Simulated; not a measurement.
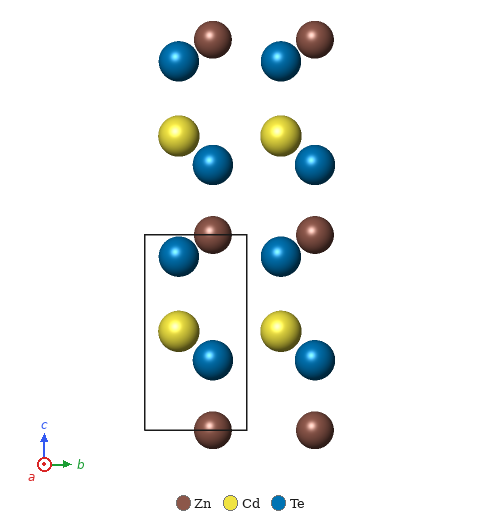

Projection along an edge of the hexagonal mesh, stacking direction c upwards. Every atom sits on one of the three columns of the mesh; call them A, B, C in the order in which they first turn up. The sequence starts with the first layer at or above the cell's origin.

ZnCdTe2: the geometry relaxed with DFT, r2SCAN, plane waves, PAW; the starting structure was generated, so it need not be a known form of this composition.

> Give the sequence of layers in one repeat, with element and column.

Zn(A) – Te(A) – Cd(B) – Te(B) (four layers in 7.39 Å).

> How are the Te layers alone stacked?

Te layers alone: AB, the hexagonal close-packed type.

> Which positions between or in the Te layers do the other atoms fill?

Cd: one tetrahedral site; Zn: one tetrahedral site in each hexagonal cell.

Run time: the r2SCAN relaxation behind this (4 atoms in its input) took 61 s (wall time) on 2 threads of Arm Neoverse V1. The host was shared, so the time is rough. The program was a development build.
